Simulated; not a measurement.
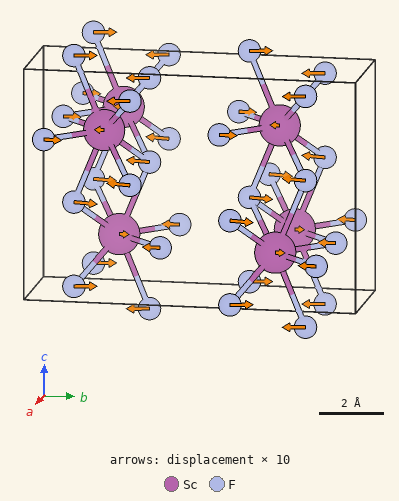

This is a relaxation of crystalline ScF$_{3}$ (built on the TbCl3-63 type type). The starting structure is drawn; orange arrows show the displacements (the part carried along by the change of the cell is left out), magnified 10 times.

The picture is a ball-and-stick view of the conventional cell (2 times the calculation's cell), seen slightly off an axis. Lengths and directions refer to the drawn axes.

Theory: DFT, PBEsol, plane waves, PAW. (plane-wave cutoff 420 eV; k-point mesh 6 × 6 × 4; occupations fermi dirac; smearing width 0.03 eV; no spin polarisation; cell and atoms relaxed; force threshold 0.01 eV/Å; at most 120 steps)

Question: Atoms of which element are displaced furthest, and by how much?

Answer: Fluorine: up to 0.077 Å, against 0.033 Å for scandium.

Question: What happened in the run?

Answer: The largest moves relative to the cell, 0.077 Å, are those of F atoms. Largest moves by element: F 0.077 Å, Sc 0.033 Å. The volume changes by −29.7 %, with a 3.328 → 3.075 Å (−7.6 %), b 10.595 → 9.226 Å (−12.9 %), c 7.435 → 6.495 Å (−12.6 %). Some distances before and after: F–Sc 2.551 → 2.192 Å, F–Sc 2.322 → 2.025 Å, F–Sc 2.430 → 2.158 Å, Sc–Sc 3.328 → 3.075 Å. Bond angles that change, for instance: Sc–F–Sc 91.6° → 98.8°, Sc–F–Sc 86.4° → 90.9°. The space group stays Cmcm (No. 63). The energy falls by 571 meV per atom in 23 accepted moves (34 points after the start). Largest force component: 3.1 eV/Å at the start, 0.00099 eV/Å at the end. Pressure: −22.87 GPa at the start and −0.01 GPa at the end. The line search rejected the trial steps at points 8, 10, 24, 30 of the run, counted from 0. The SCF was repeated 7 times at an unchanged geometry on a basis and grid sized afresh for the cell, which shifted the energy by 2.9 meV per atom at most.

The PBEsol relaxation behind this (8 atoms in its input) needed 91 s of wall time on 4 threads of Arm Neoverse V1, with a peak memory of 0.57 GiB. The command was `dft run input.yaml --threads 4 --pin off --max-ram 4608MiB --backend cpu --events-out ev --progress --plain --runs-dir out`. The host was shared, so the time is rough. The program was a development build.
